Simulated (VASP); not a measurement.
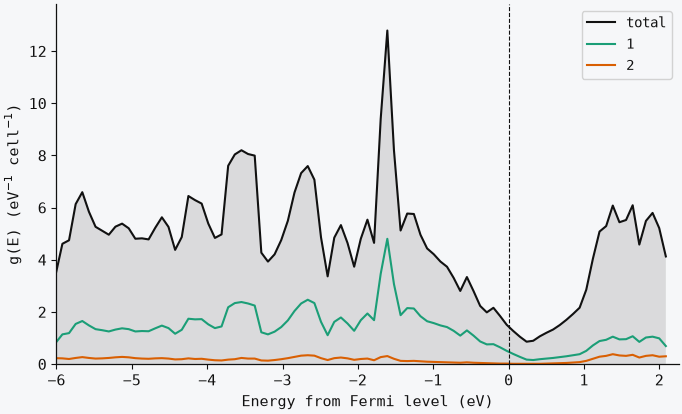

Density of states. Energies are counted from the Fermi level. The partial curves are projected inside the PAW spheres; the rest of the total lies in parts that aren't drawn and between the spheres.

Structure: SiP2, space group Pa-3, 12 atoms in the cell; cubic a = 5.740 Å.

VASP 6.6.1; PBE, VASP PAW PBE potentials, release 64 (Si, P), no spin polarisation, no spin-orbit coupling, 5×5×5 k mesh in the self-consistent step, 520 eV cutoff, Gaussian smearing of 0.1 eV.

The numbered curves are projections. Which is which? The candidates: P p, P s.

Answer. 1 is P p; 2 is P s.

What is the density of states at the Fermi level?

Answer. It is a metal. The density of states at the Fermi level is about 1.4 per eV and cell (mean within 0.25 eV), or 0.12 per atom.

The density of states was taken on a 8×8×8 mesh with the tetrahedron method. A semilocal functional can make such a compound a metal by letting its bands overlap. The cell was built by a generator and needn't be a form met in nature.

The VASP run behind this (12 atoms in its input) took 76 s (wall time) on 8 MPI ranks of AMD EPYC 7R13 (Zen 3). Launch command: `mpirun -np 8 vasp_std > vasp.out`. The host was shared with other jobs.
